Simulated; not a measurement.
System: LaN, space group F-43m (No. 216) (cell built by us, not taken from a database).

The given structure:
```
La N
1.0
     0.00000    2.80644    2.80644
     2.80644    0.00000    2.80644
     2.80644    2.80644    0.00000
La N
1 1
Direct
  0.00000 0.00000 0.00000
  0.25000 0.25000 0.25000
```

Computed with an electronic-structure code: periodic Kohn-Sham DFT of a crystal at fixed atoms, scaled to the stated factor times the given cell; pressure positive in compression, energy less spherical unpolarised free atoms. Level: PBE.

method all-electron LAPW; relativity scalar; k mesh 11×11×11; occupations Fermi–Dirac; smearing width 0.05 eV; basis error target 1 (meV/atom); nucleus Gaussian.

V(given) is 22.10 Å³/atom.

Predict the energy less free atoms and pressure against V/V(given). The V/V(given) takes the values 0.950, 0.975, 1.000, 1.025, 1.050.

A third-order Birch–Murnaghan fit gives V0 = 22.11 Å³/atom, B0 = 85.9 GPa and B′ = 3.8. The energy less free atoms is −7.8359 eV/atom at V/V(given) 0.950 and −7.8385 eV/atom at 1.050; the lowest computed point is at V/V(given) 1.000 (−7.8521 eV/atom), and no other minimum shows. The pressure falls from 4.874 GPa at V/V(given) 0.950 to −3.817 GPa at 1.050, and changes sign near 1.000.

| V/V(given) | energy less free atoms (eV/atom) | pressure (GPa) |
| --- | --- | --- |
| 0.950 | −7.8359 | 4.874 |
| 0.975 | −7.8482 | 2.310 |
| 1.000 | −7.8521 | 0.026 |
| 1.025 | −7.8486 | −2.007 |
| 1.050 | −7.8385 | −3.817 |

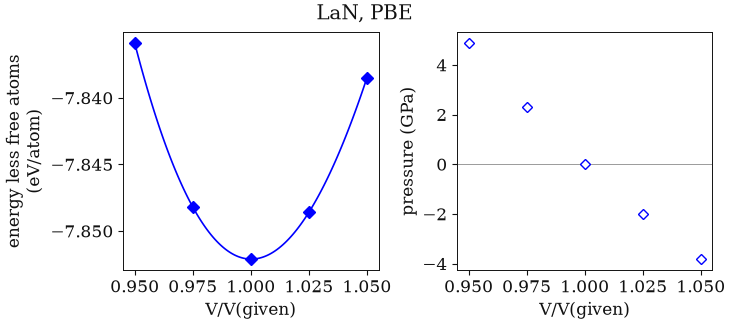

Keep in mind: no spin-orbit coupling on heavy atoms.

Cost: 5 timed runs behind this (inputs of 2 atoms) took 22 to 28 s of wall time each (median 22 s), on one thread (processor not recorded). The program was a development build.
